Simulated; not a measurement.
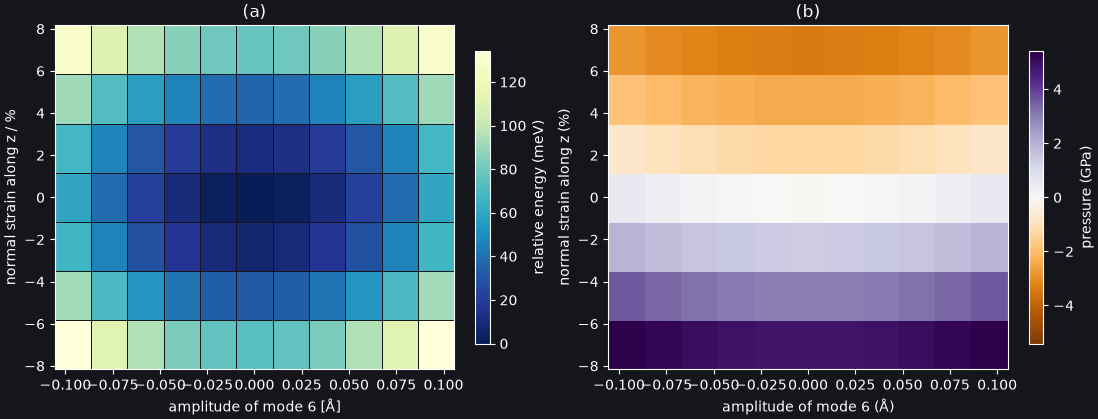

YbSn (P4/mmm, No. 123; 2 atoms in the cell). The energy is mapped over a normal mode and a strain (zone-centre modes of the 2-atom cell of this scan) (x along [1 0 0], y along [0 1 0], z along [0 0 1] of the conventional cell). First axis: amplitude of mode 6 (133 cm⁻¹), largest displacement in the unstrained cell. Second axis: normal strain along z. Nothing is relaxed (the pattern is fixed in fractional coordinates). The grid has 11 × 7 points; 42 points were computed and 35 follow by symmetry. Points are written as (first, second). All energies are given in meV per cell relative to the lowest grid point. Computed with DFT PBEsol, scalar-relativistic, plane waves, PAW. Settings: cutoff 420 eV, k-mesh 14×14×10 in the order of the run's cell vectors, gaussian smearing 0.15 eV, no spin polarisation.

Panel (a) is the energy and panel (b) the computed pressure on the same grid.

Drawn: one coloured cell a grid point.

How does the pressure vary over the map, and what is it at the lowest grid point?

It runs from −3.4 GPa at (0.000 Å, 7.00 %) to 5.4 GPa at (−0.096 Å, −7.00 %). At the lowest grid point, (0.000 Å, 0.00 %), it is −0.1 GPa.

Timing: the run behind this (2 atoms in its input) took 6.5 min on 2 threads of Intel Xeon at 2.6 GHz (Ice Lake). Command: `dft run input.yaml --threads 2 --pin off --max-ram 5120MiB --backend cpu --events-out ev --progress --plain --runs-dir out`. The host was shared, and the program was a development build.
